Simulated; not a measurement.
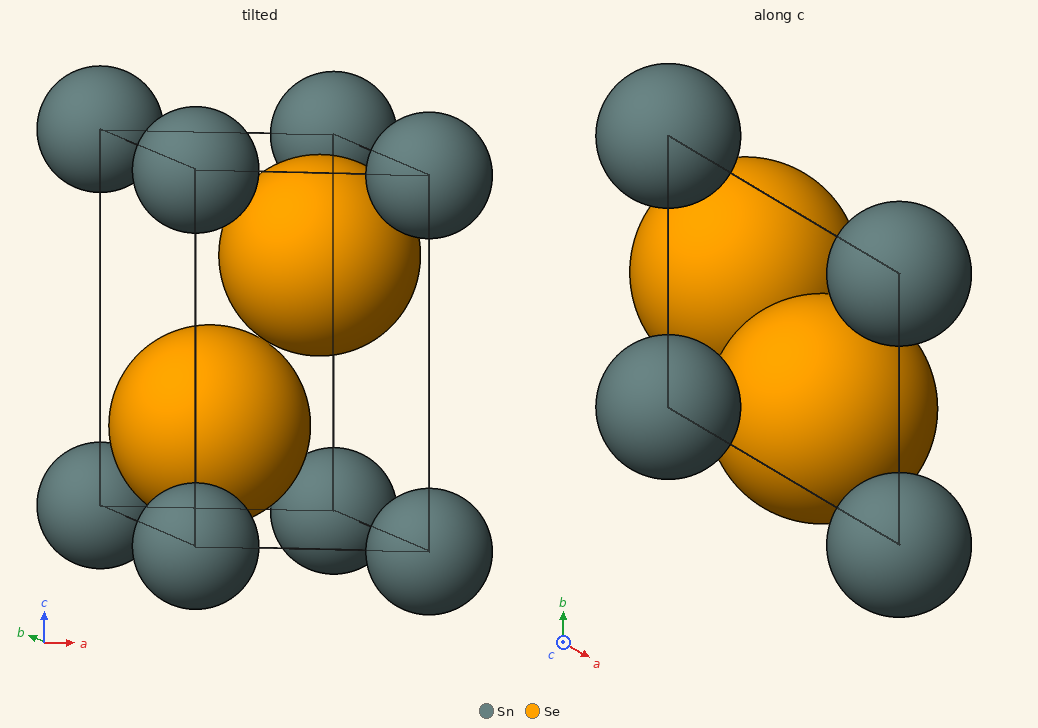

Shown here is a space-filling view of the crystal, taken slightly off an axis and along the c axis. The wireframe shows the unit cell.

SnSe$_{2}$, a = 3.825 Å, b = 3.858 Å, c = 6.227 Å, α = 90.00°, β = 90.00°, γ = 120.86°. Strictly the space group is P-1 (No. 2, within 0.01 Å). It is a distorted form of a primitive hexagonal structure, space group P-3m1 (No. 164) within 0.25 Å: cadmium iodide (CdI₂, 1T) type. It derives from a structure type filled with these elements by a generator (whether the compound takes this form wasn't checked). The cell was then strained or its atoms displaced on purpose. It went into a calculation with the program.

This one geometry was computed with an electronic-structure code (DFT, plane waves, PAW) at three levels of theory: PBE, HSE06 and r2SCAN.

Question: Which level gives the highest pressure at this volume, and what does that say about its equilibrium volume?

Answer: Highest: PBE (2.9 GPa), which points to the largest equilibrium volume. Lowest, with the smallest volume: HSE06 (0.1 GPa). Levels within 0.5 GPa of each other can't be told apart.

Question: How does the band gap change with the level of theory?

Answer: PBE: a gap of 0.53 eV, indirect; r2SCAN: a gap of 0.82 eV, indirect; HSE06: a gap of 1.15 eV, indirect.

Question: Collect the results in a table.

Answer:
| level | cutoff (eV) | k-mesh of the run's cell | gap (eV) | pressure (GPa) |
| --- | --- | --- | --- | --- |
| PBE | 420 | 12×12×4 | 0.53 | 2.9 |
| HSE06 | 420 | 6×6×4 | 1.15 | 0.1 |
| r2SCAN | 500 | 12×12×4 | 0.82 | 0.9 |

Gaps are taken on the k-mesh, the band path or extra points of each run.

Wall times with 3 atoms in the input: PBE single point, 4.7 s; r2SCAN single point, 10 s; HSE06 single point, 2.2 min. They ran on 2 threads of AMD EPYC 9R45 (Zen 5). Launch command: `dft run input.yaml --threads 2 --pin off --max-ram 2211MiB --backend cpu --events-out ev --progress --plain --runs-dir out`. The times give a sense of scale, and aren't a controlled comparison. The hosts were shared, and the program was a development build.
